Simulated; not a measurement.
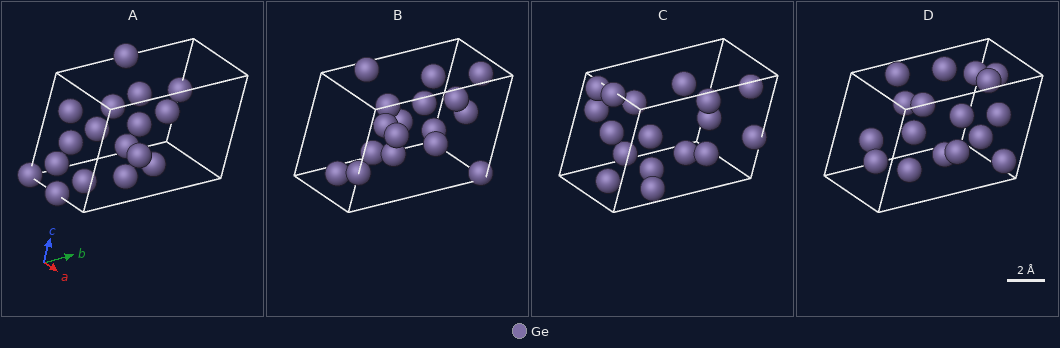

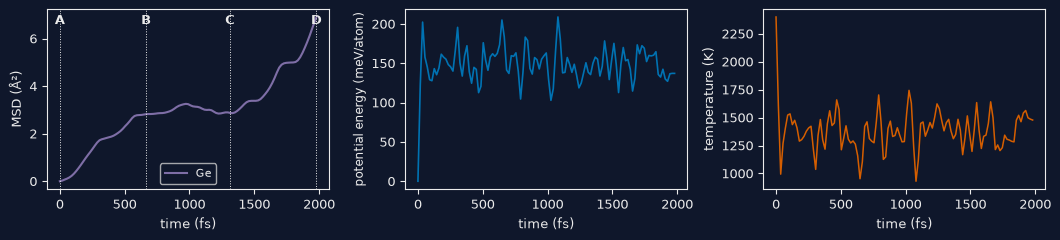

Molecular dynamics of Ge with an interstitial Ge (17 atoms in the cell), 1.98 ps long. Frames (A at 0 fs, B at 666 fs, C at 1.31 ps, D at 1.98 ps) and the history of the run. Style: spheres-only. Shown: the reduced simulation cell, slightly off an axis. Atoms that leave the cell re-enter on the other side. Lengths and directions refer to the drawn axes.

Theory: DFT PBEsol, scalar-relativistic, plane waves, PAW. Run with plane-wave cutoff 420 eV; k-point mesh 2 × 2 × 2; Fermi-Dirac smearing 0.15 eV; low-accuracy preset; constant energy (NVE); velocities drawn for 2400 K; time step 18 fs.

### What happens in this trajectory?

Root-mean-square distances from the starting positions over the second half, with the common drift of all atoms taken out: Ge 1.98 Å. That is a large part of the typical shortest distance between atoms in the first frame, about 2.4 Å and still growing: the atoms leave their places as in a liquid, so the crystal loses its order. The mean temperature in the second half is 1398 K (standard deviation 147 K). The first frame carries almost no forces, so kinetic energy first flows into potential energy: the temperature drops from 2400 to 994 K within 36 fs, and without a thermostat its mean stays below the start. The potential energy in the second half lies on average 147 meV per atom above the first frame. The total energy moves between 0 and 32 meV per atom from its start, in jumps that begin near 0 fs. That is too much for reliable dynamics. The time step of 18 fs is long for the fastest vibrations here (lightest element germanium).

Limits of the set-up: the k-point mesh may be coarse for a cell with partly filled bands; the program's low-accuracy preset was used; the periodic images lie only 8.0 Å apart, so the values are limited by the cell's size.

Cost: 22 min on 2 threads of Arm Neoverse V2, with other jobs on the host, peak memory 1.2 GiB.
